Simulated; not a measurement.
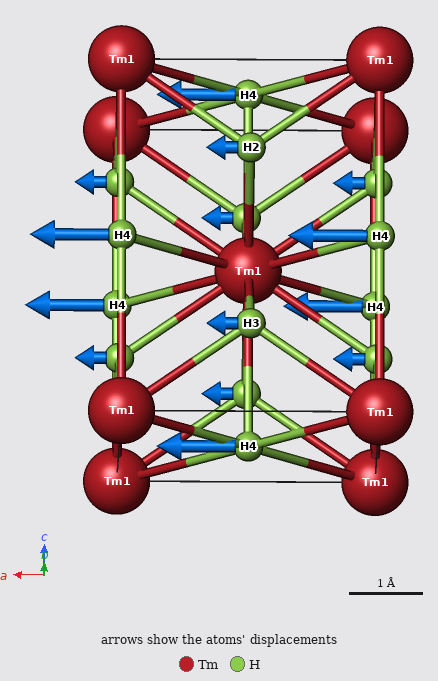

Normal modes of solid TmH₃ (a generated structure), space group I4/mmm (No. 139), at the zone centre. The optical levels lie at 241i, 239i (×2), 1095 (×6) cm⁻¹. One mode is drawn. Displacements are drawn as blue arrows; their common scale and sign are arbitrary. Style: ball-and-stick. Shown: the conventional cell (2 times the calculation's cell), from a free direction. Lengths and directions refer to the drawn axes.

Level of theory: DFT PBE, scalar-relativistic, plane waves, PAW; 4f electrons in the core of a trivalent norm-conserving potential. Settings: plane-wave cutoff 690 eV; k-point mesh 18 × 18 × 18; occupations fermi dirac; smearing width 0.15 eV; no spin polarisation.

The frequencies depend somewhat on the k-mesh and the smearing.

To which level does it belong?

Answer. The level at 239i cm⁻¹. This is the E_u mode (doubly degenerate; one member of the set is drawn), optical level 2 of 3, counted from below (close levels taken together), infrared-active by symmetry. The Tm atoms hardly move; the kinetic energy is shared as H 99 %, Tm 1 %. In this calculation the crystal has no gap, so free carriers would screen its infrared response. The frequency is imaginary, so the structure is unstable against this distortion. Freezing in the drawn pattern lowers the space group from I4/mmm to Imm2 (No. 44).

Run time: the PBE phonon run behind this needed 11 min (wall time) on one thread of Intel Xeon at 2.5 GHz (Skylake/Cascade Lake), with a peak memory of 1.7 GiB. Launch command: `dft run input.yaml --threads 1 --pin off --max-ram 2560MiB --backend cpu --events-out ev --progress --plain --runs-dir out`. The host was shared with other jobs. The program was a development build.
